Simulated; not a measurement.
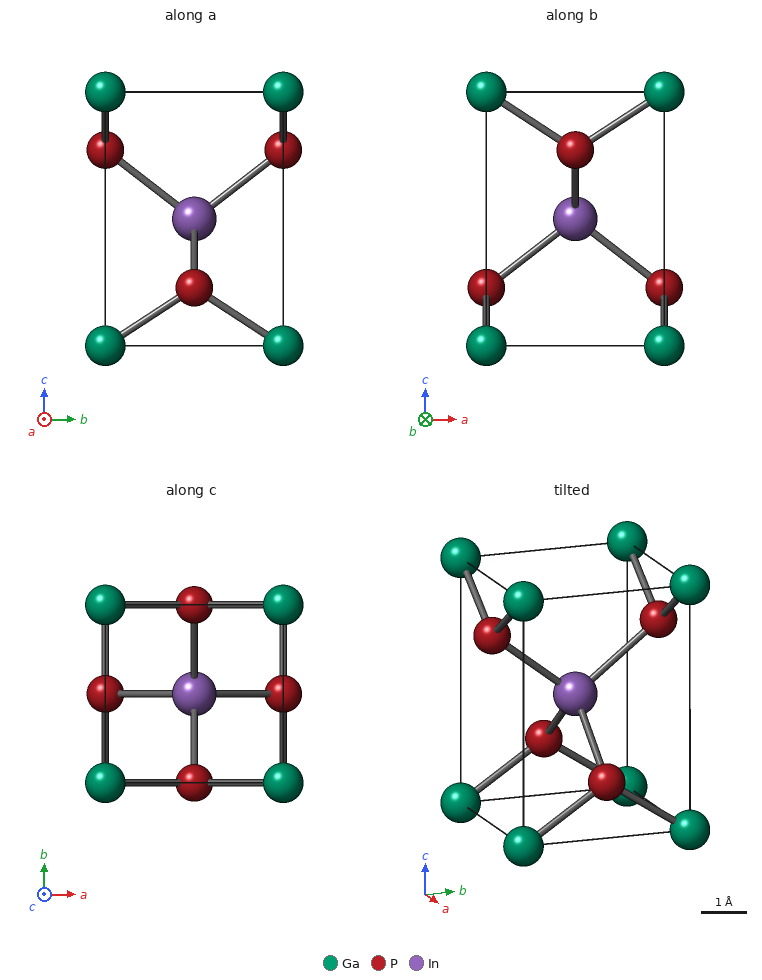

Drawn in the ball-and-stick manner and seen along the a axis, along the b axis, along the c axis and slightly off an axis. The conventional unit cell is outlined; an atom on or near a face, edge or corner is repeated at each equivalent position.

Lattice parameters: a = 4.004 Å, b = 4.004 Å, c = 5.713 Å, α = 90.00°, β = 90.00°, γ = 90.00°. Put a along x and b in the xy plane.

> Convert the drawing into a POSCAR file, with free fractional coordinates to two decimals.

```
Ga P In
1.0
     4.004    0.000    0.000
     0.000    4.004    0.000
     0.000    0.000    5.713
Ga P In
1 2 1
Direct
  0.00 0.00 0.00
  0.00 0.50 0.23
  0.50 0.00 0.77
  0.50 0.50 0.50
```

It goes back to a structure type filled with these elements by a generator (whether the compound takes this form wasn't checked). The picture shows the end point of a geometry optimisation with the program, DFT, r2SCAN, plane waves, PAW.

Cost: the r2SCAN relaxation behind this (4 atoms in its input) took 40 s on 2 threads of Arm Neoverse V1. Command: `dft run input.yaml --threads 2 --pin off --max-ram 2211MiB --backend cpu --events-out ev --progress --plain --runs-dir out`. The host was shared with other jobs. The program was a development build.
